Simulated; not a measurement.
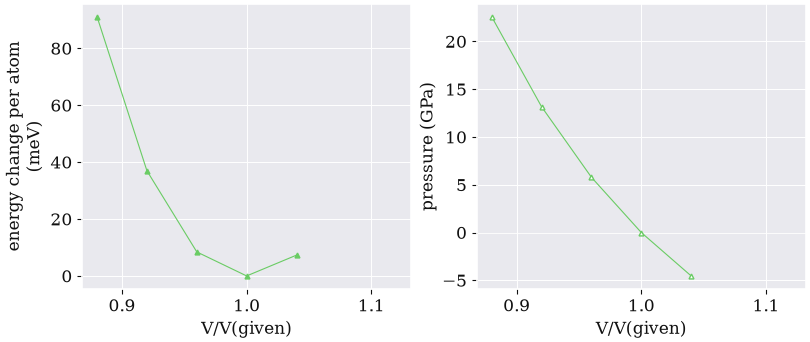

The plot gives the computed energy change per atom and pressure against V/V(given) for Cu, space group P6_3/mmc (No. 194).

Starting cell:
```
Cu
1.0
     2.58974    0.00000    0.00000
    -1.29487    2.24278    0.00000
     0.00000    0.00000    8.45598
Cu
4
Cartesian
  0.0000 0.0000 0.0000
  0.0000 0.0000 4.2280
  0.0000 1.4952 2.1140
  1.2949 0.7476 6.3420
```

How it was computed, with an electronic-structure code: plane-wave DFT, scalar-relativistic PAW made under PBE with cores redone for the functional, no dispersion; the given relaxed cell is scaled uniformly, energy at zero smearing counts from the unscaled cell, pressure at the given Fermi-Dirac smearing is positive in compression. Level: revPBE, no spin polarisation.

```json
{"setting": "wave cutoff", "value": "420 eV"}
{"setting": "smearing width", "value": "0.1 eV"}
{"setting": "k mesh", "value": "16×16×5"}
```

V(given) is 12.28 Å³/atom.

The points at V/V(given) 1.08 and 1.12 are left out of the plot. What values does the calculation give there?

| V/V(given) | energy change per atom (meV) | pressure (GPa) |
| --- | --- | --- |
| 1.08 | 26.95 | −8.09 |
| 1.12 | 56.20 | −10.85 |

Cost: 7 timed runs behind this (revPBE equation of state; inputs of 4 atoms) took 4.7 to 7.5 s of wall time each (median 6.4 s), on 2 threads of Arm Neoverse V1. Launch command: `dft run input.yaml --threads 2 --pin off --max-ram 5120MiB --backend cpu --events-out ev --progress --plain --runs-dir out`. The hosts were shared with other jobs. The program was a development build.
